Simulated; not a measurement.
System: Pd, space group P6_3/mmc (No. 194).

The given structure:
```
CELL_PARAMETERS angstrom
2.84133 0.00000 0.00000
-1.42067 2.46067 0.00000
0.00000 0.00000 9.38674
ATOMIC_POSITIONS crystal
Pd 0.00000 0.00000 0.00000
Pd 0.00000 0.00000 0.50000
Pd 0.33333 0.66667 0.25000
Pd 0.66667 0.33333 0.75000
```

Method: plane-wave DFT, scalar-relativistic PAW made under PBE with cores redone for the functional, no dispersion; the given relaxed cell is scaled uniformly, energy at zero smearing counts from the unscaled cell, pressure at the given Fermi-Dirac smearing is positive in compression. Level: BLYP, no spin polarisation.

```json
{"setting": "wave cutoff", "value": "420 eV"}
{"setting": "smearing width", "value": "0.1 eV"}
{"setting": "k mesh", "value": "14×14×4"}
```

V(given) is 16.41 Å³/atom.

Predict the energy change per atom and pressure against V/V(given). The V/V(given) takes the values 0.88, 0.92, 0.96, 1.00, 1.04, 1.08, 1.12.

A third-order Birch–Murnaghan fit gives V0 = 16.37 Å³/atom, B0 = 133 GPa and B′ = 5.6. The energy change per atom is 125 meV at V/V(given) 0.88 and 79 meV at 1.12; the lowest computed point is at V/V(given) 1.00 (0 meV), in a single well. The pressure falls from 24.15 GPa at V/V(given) 0.88 to −10.84 GPa at 1.12, and changes sign near 1.00.

| V/V(given) | energy change per atom (meV) | pressure (GPa) |
| --- | --- | --- |
| 0.88 | 125 | 24.15 |
| 0.92 | 50 | 13.92 |
| 0.96 | 11 | 6.05 |
| 1.00 | 0 | 0.00 |
| 1.04 | 11 | −4.64 |
| 1.08 | 39 | −8.17 |
| 1.12 | 79 | −10.84 |

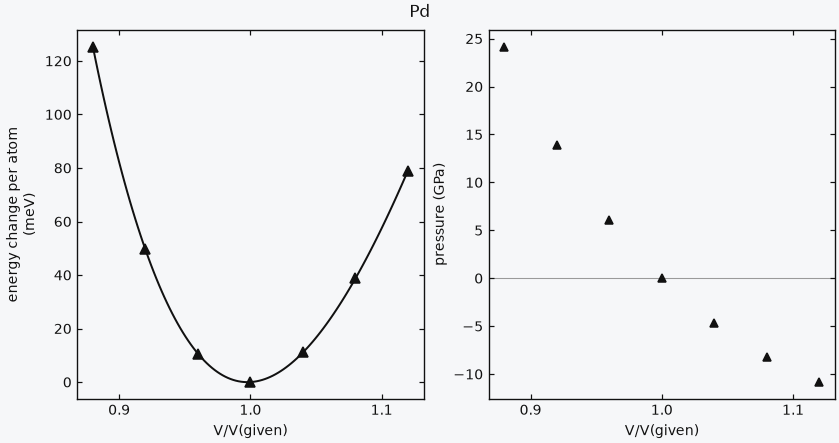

Run times: 7 timed runs behind this (BLYP equation of state; inputs of 4 atoms) took 2.9 to 6.2 s of wall time each (median 4 s), on 2 threads (processor not recorded). The program was a development build.
